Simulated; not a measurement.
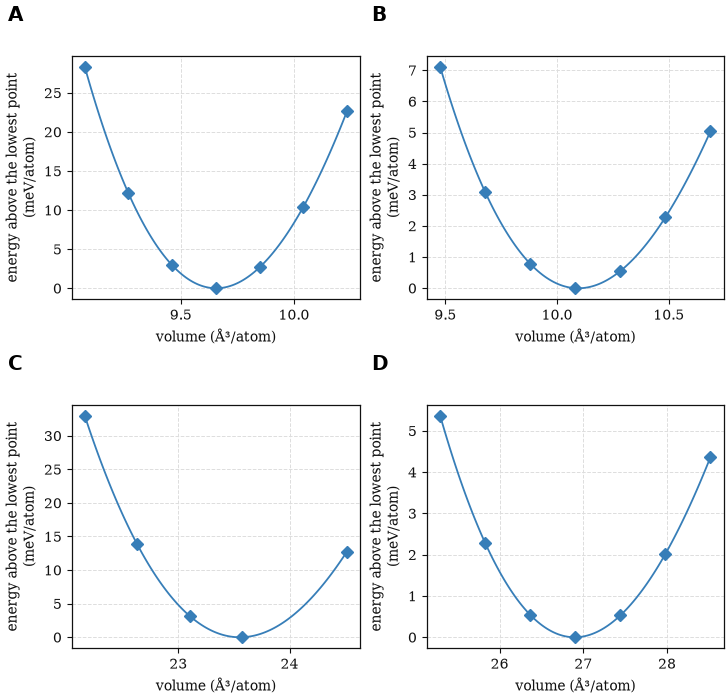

Each panel shows the energy above the lowest point against volume for one of these solids: Cr₂O₃, Pn-3m (No. 224); F, Im-3m (No. 229); Nd, Fd-3m (No. 227); Rb₂O₃, Pn-3m (No. 224).

How it was computed, with a development build: equation of state of a cubic crystal from periodic Kohn-Sham density functional theory without spin, third-order Birch-Murnaghan fit to the free energies; pressure corrected for the finite basis. Level: PBE.

Match the panels to the solids.

A is Cr₂O₃ (energy above the lowest point from 0.0 meV/atom to 28.3 meV/atom, V0 9.656 Å³/atom, B0 233 GPa); B is F (energy above the lowest point from 0.000 meV/atom to 7.111 meV/atom, V0 10.09 Å³/atom, B0 52.6 GPa); C is Nd (energy above the lowest point from 0.0 meV/atom to 33.0 meV/atom, V0 23.55 Å³/atom, B0 113 GPa); D is Rb₂O₃ (energy above the lowest point from 0.00 meV/atom to 5.36 meV/atom, V0 26.9 Å³/atom, B0 16 GPa).

For Cr₂O₃, limits of the calculation: cubic model structure, not the ambient form; no spin polarisation, a magnetic state may lie lower.

For F, limits of the calculation: cubic model structure, not the ambient form; no spin polarisation, a magnetic state may lie lower.

For Nd, limits of the calculation: cubic model structure, not the ambient form; open f shell treated without spin.

For Rb₂O₃, limits of the calculation: cubic model structure, not the ambient form; no spin polarisation, a magnetic state may lie lower.
